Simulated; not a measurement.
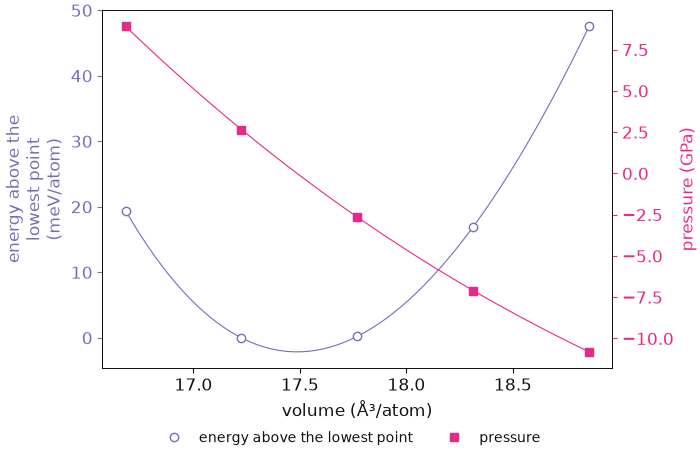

The figure shows the energy above the lowest point and pressure against volume for Nb, space group Im-3m (No. 229) (one of a set of cubic test structures, which need not be the stable phase).

How it was computed, with a development build: equation of state of a cubic crystal from periodic Kohn-Sham density functional theory without spin, third-order Birch-Murnaghan fit to the free energies; pressure corrected for the finite basis. Level: HSE06.

```tsv
setting	value
structure type	bcc
atoms in cell	1
space group number	229
lattice centring	body-centred primitive
k mesh	6×6×6
occupation method	Fermi–Dirac
occupation width	0.1 eV
wave cutoff	420 eV
datasets	soft-1 PAW
density tolerance	1e-10 eV
bands	11
density cutoff ratio	4
search for lower states	default
exchange singularity	regularized
```

**What equilibrium volume and bulk modulus follow from the curve?**

A third-order Birch–Murnaghan fit gives V0 = 17.49 Å³/atom, B0 = 171 GPa and B′ = 4.6.

**Read off the course of the pressure.**

It falls from 8.9 GPa at volume 16.68 Å³/atom to −10.8 GPa at 18.86 Å³/atom, and changes sign near 17.50 Å³/atom.

Limits of the calculation: coarse k-mesh, values are not converged in k.
